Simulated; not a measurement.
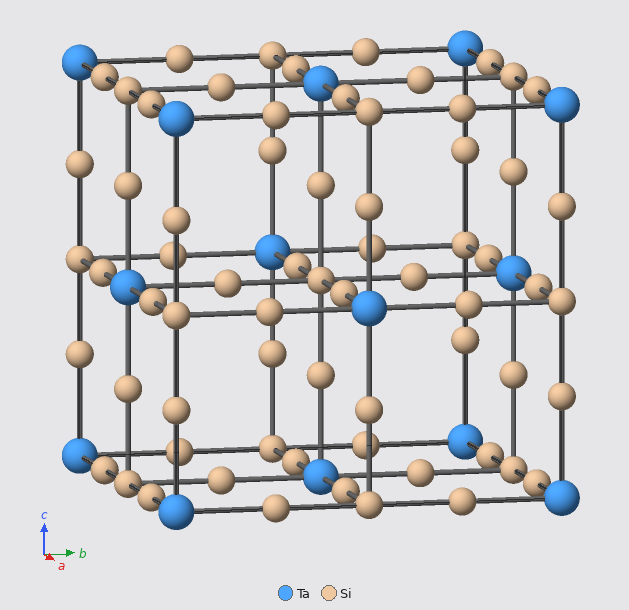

Ball-and-stick representation of a periodic structure, projected slightly off an axis. The edges of the conventional unit cell are marked. Cell: a = 9.54 Å, b = 9.54 Å, c = 9.54 Å, α = 90.00°, β = 90.00°, γ = 90.00°.

Provenance: a random cell made by a generator, so it need not be a real form of the compound. Earlier steps of the study may have refined or changed the cell and positions. A calculation with the program used it as input.

Question: Caption:

Answer: The formula is TaSi₇. The structure has Fm-3m (No. 225) symmetry and a face-centred cubic lattice. There are 32 atoms in the cell: 4 Ta, 28 Si. Ta is surrounded by six Si in an octahedral arrangement at about 2.5 Å. Si takes two kinds of site: 24e with one Ta and one Si in a nearly linear arrangement (about 2.5 Å to Ta, 2.3 Å to Si); 4b with six Si in an octahedral arrangement at about 2.3 Å. The bonds build a three-dimensional framework.

All computed values are from the program, DFT PBE, scalar-relativistic, plane waves, PAW. Settings: a kinetic-energy cutoff of 420 eV, k-points about 0.14 Å⁻¹ apart, Gaussian smearing of 0.1 eV, no spin polarisation.

Question: Is the electronic structure metallic or gapped?

Answer: No gap: in this calculation bands cross the Fermi level.

Question: Give the Bader charge of each element.

Answer: Ta +0.51 e; Si -0.21 to +0.76 e.

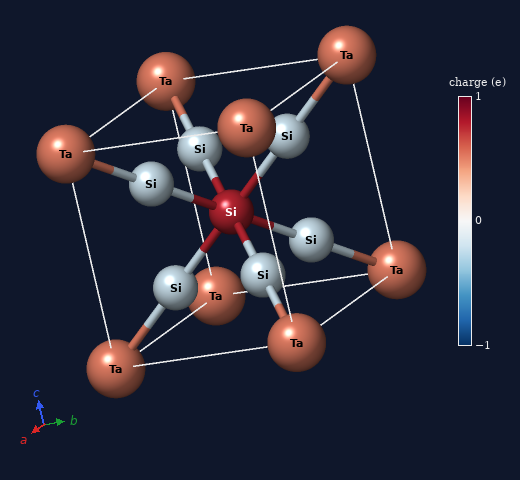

The atoms coloured by those charges. The run's cell of 8 atoms is drawn, so axes and origin can differ from the first picture.

Question: Is the structure relaxed at this level of theory?

Answer: Yes. All forces vanish to within 0.01 eV/Å. The pressure is 0.0 GPa, close to zero.

Timing: the PBE single point behind this (8 atoms in its input) took 2.6 min of wall time on one thread of Arm Neoverse V1, with a peak memory of 0.7 GiB. The command was `dft run input.yaml --threads 1 --pin off --max-ram 2048MiB --backend cpu --events-out ev --progress --plain --runs-dir out`. The host was shared, so the time is rough. The program was a development build.
